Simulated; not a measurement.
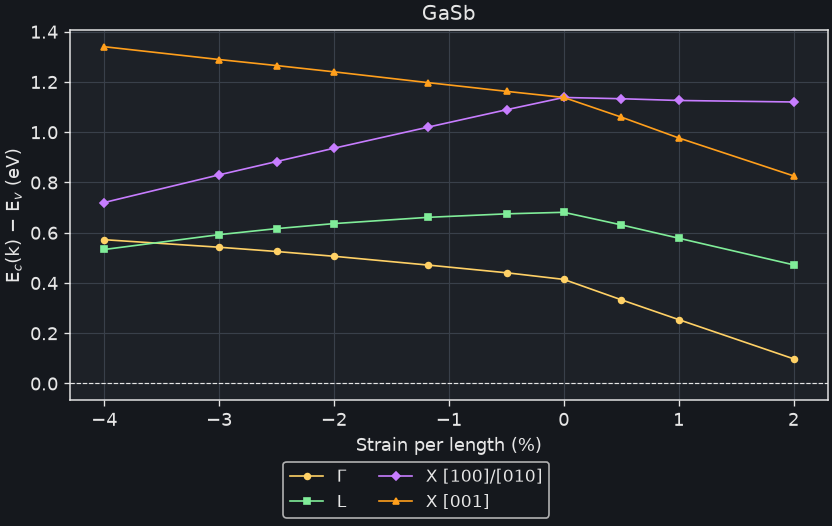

Lowest conduction level at each named k point, counted from the valence-band top at Γ.

System: zincblende GaSb, space group F-43m, 2 atoms in the primitive cell, relaxed with r2SCAN; unstrained, cubic a = 6.132 Å. The cell is strained biaxially in the xy plane; the length along z is relaxed again with r2SCAN. Points keep the names of the unstrained cell; those that the strain makes unlike carry their directions on the cubic axes x, y, z. Method: r2SCAN, built-in PAW set, no spin polarisation, no spin-orbit coupling, 8×8×8 k mesh, 500 eV cutoff, Fermi-Dirac smearing of 0.02 eV.

How does the strain split the X points of the conduction band?

Answer. Unstrained, the X points are equivalent. At −4 % the lowest conduction level is 0.72 eV at X [100]/[010] and 1.34 eV at X [001] above the valence top, a splitting of 0.62 eV, or 155 meV for each 1 % of strain on average.

The values:
```csv
strain,Γ (eV),L (eV),X [100]/[010] (eV),X [001] (eV)
−4 %,0.57,0.53,0.72,1.34
−3 %,0.54,0.59,0.83,1.29
−2.5 %,0.53,0.62,0.88,1.27
−2 %,0.51,0.64,0.94,1.24
−1.18 %,0.47,0.66,1.02,1.20
−0.49 %,0.44,0.68,1.09,1.16
0 %,0.41,0.68,1.14,1.14
+0.5 %,0.33,0.63,1.13,1.06
+1 %,0.25,0.58,1.13,0.98
+2 %,0.10,0.47,1.12,0.83
```

The strain splits the threefold valence top at Γ, and levels count from its highest part. The PAW data sets were made with another functional. LDA, GGA and most meta-GGA functionals understate gaps. Spin-orbit coupling is left out, which matters for Sb.

Timing: 10 timed runs behind this (r2SCAN single point; inputs of 2 atoms) needed 3 to 10 s of wall time each (median 5.6 s), on 2 to 4 threads of various AMD EPYC and Arm Neoverse processors (where recorded). Some hosts were shared, so the times are rough. The program was a development build.
